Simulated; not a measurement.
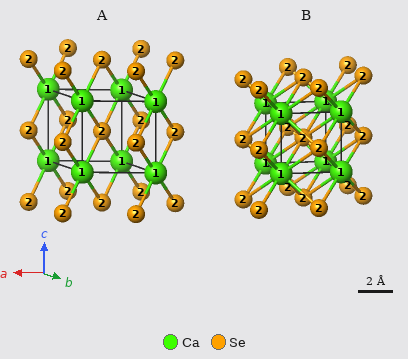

Two geometries of solid CaSe (a generated structure, set up in Cmmm) (coarse preliminary run), drawn at one scale. One is the start of a relaxation, the other its converged end. The picture is a ball-and-stick view of the cell of the calculation, seen from a free direction.

These are results of an electronic-structure code, DFT PBE+D3(BJ), scalar-relativistic, plane waves, PAW, not measurements. Settings: plane-wave cutoff 420 eV; k-point mesh 6 × 6 × 4; occupations gaussian; smearing width 0.1 eV; no spin polarisation; cell and atoms relaxed; force threshold 0.04 eV/Å; at most 70 steps.

Which of the two is the end point?

Structure B is the relaxed one. The energy falls by 268 meV per atom in 9 accepted moves (10 points after the start). All forces vanish by symmetry, so only the cell relaxes. Pressure: −6.20 GPa at the start and −0.03 GPa at the end. The SCF was repeated once at an unchanged geometry on a basis and grid sized afresh for the cell, which shifted the energy by 0.1 meV per atom at most. The atoms keep their places relative to the cell (all moves are under 0.005 Å). The drawn cell changes as follows: a = b 4.348 → 3.603 Å (−17.1 %), c 4.298 → 3.616 Å (−15.9 %), γ 120.8° → 95.1°; the volume changes by −33.1 %. Near-neighbour distances that change, for instance: Ca1–Se2 4.348 → 3.215 Å, Ca1–Se2 (another image) 3.039 → 3.030 Å. New near contacts form: Ca1–Se2 (4.35 → 3.22 Å). Bond angles that change, for instance: Ca1–Se2–Ca1 90.0° → 106.7°, Se2–Ca1–Se2 90.0° → 73.3°, Ca1–Se2–Ca1 90.0° → 73.3°. The space group stays Cmmm (No. 65).

Time and hardware: the PBE+D3(BJ) cell relaxation behind this (2 atoms in its input) needed 43 s of wall time on one thread of AMD EPYC 7R43 (Zen 3), with a peak memory of 0.4 GiB. Command: `dft run input.yaml --threads 1 --pin off --max-ram 2048MiB --backend cpu --events-out ev --progress --plain --runs-dir out`. The host was shared, and the program was a development build.
